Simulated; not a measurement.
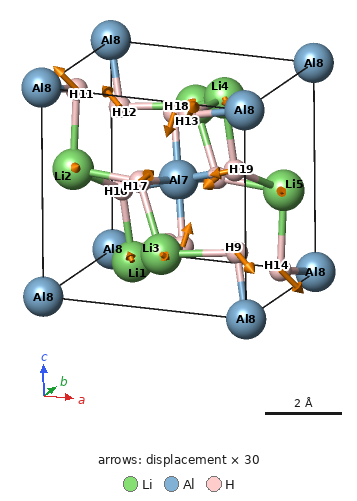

This is a relaxation of solid Li₃AlH₆ (a generated structure, set up in R-3). The starting structure is drawn; orange arrows show the displacements, 30 times their true length.

The picture is a ball-and-stick view of the cell of the calculation, seen slightly off an axis.

Method: DFT, PBE, plane-wave PAW, default files, scalar-relativistic.

Input file:
```yaml
crystal:
  lattice:
    - [4.114734212, 2.3756429049, 3.2331922599]
    - [-4.114734212, 2.3756429049, 3.2331922599]
    - [0.0, -4.7512858099, 3.2331922599]
  atoms:
    - { symbol: Li, position: [0.2487376187, 0.5605225412, 0.0675827353] }
    - { symbol: Li, position: [0.0675827353, 0.2487376187, 0.5605225412] }
    - { symbol: Li, position: [0.5605225412, 0.0675827353, 0.2487376187] }
    - { symbol: Li, position: [0.7512623813, 0.4394774588, 0.9324172647] }
    - { symbol: Li, position: [0.9324172647, 0.7512623813, 0.4394774588] }
    - { symbol: Li, position: [0.4394774588, 0.9324172647, 0.7512623813] }
    - { symbol: Al, position: [0.5, 0.5, 0.5] }
    - { symbol: Al, position: [0.0, 0.0, 0.0] }
    - { symbol: H, position: [0.9327351993, 0.0712444943, 0.2951314006] }
    - { symbol: H, position: [0.2951314006, 0.9327351993, 0.0712444943] }
    - { symbol: H, position: [0.0712444943, 0.2951314006, 0.9327351993] }
    - { symbol: H, position: [0.0672648007, 0.9287555057, 0.7048685994] }
    - { symbol: H, position: [0.7048685994, 0.0672648007, 0.9287555057] }
    - { symbol: H, position: [0.9287555057, 0.7048685994, 0.0672648007] }
    - { symbol: H, position: [0.5482835033, 0.4113213709, 0.2052993895] }
    - { symbol: H, position: [0.2052993895, 0.5482835033, 0.4113213709] }
    - { symbol: H, position: [0.4113213709, 0.2052993895, 0.5482835033] }
    - { symbol: H, position: [0.4517164967, 0.5886786291, 0.7947006105] }
    - { symbol: H, position: [0.7947006105, 0.4517164967, 0.5886786291] }
    - { symbol: H, position: [0.5886786291, 0.7947006105, 0.4517164967] }
kpoints:
  mp_grid: { grid: [5, 5, 5] }
scf:
  occupations: { method: fermi_dirac, width: 0.02 }
hamiltonian:
  xc: pbe
  pseudopotentials: { kind: paw }
output:
  forces: true
  stress: true
  populations: true
  efg:
    quadrupole_moments_barn: { Li: -0.0401, Al: 0.1466, H: 0.00285783 }
    contact_densities: true
relax:
  f_tol: 0.02
  max_steps: 60
```

Run as
```bash
dft run input.yaml --threads 1 --pin off --max-ram 3072MiB --backend cpu --events-out ev --progress --plain --runs-dir out
```

Atoms of which element are displaced furthest, and by how much?

Hydrogen: up to 0.032 Å, against 0.011 Å for lithium.

What happened in the run?

The largest moves, 0.032 Å, are those of H9, H10, H11, H12, H13 and H14. H11 goes roughly along [−2 −2 3]. Largest moves by element: H 0.032 Å, Li 0.011 Å. Al stays in place. The cell stays as it was. Among the contacts that change: Li1–H18 1.985 → 2.009 Å, Al7–H15 1.787 → 1.765 Å, Li1–H14 2.036 → 2.018 Å, Li1–H10 2.148 → 2.165 Å. The space group stays R-3 (No. 148). After 2 geometry steps the energy has fallen by 1.2 meV per atom. The largest force component goes from 0.14 to 0.016 eV/Å.

Timing: the run behind this (20 atoms in its input) took 20 s of wall time on one thread of Intel Xeon Platinum 8375C (Ice Lake), with a peak memory of 0.51 GiB. The host was shared with other jobs. The program was a development build.
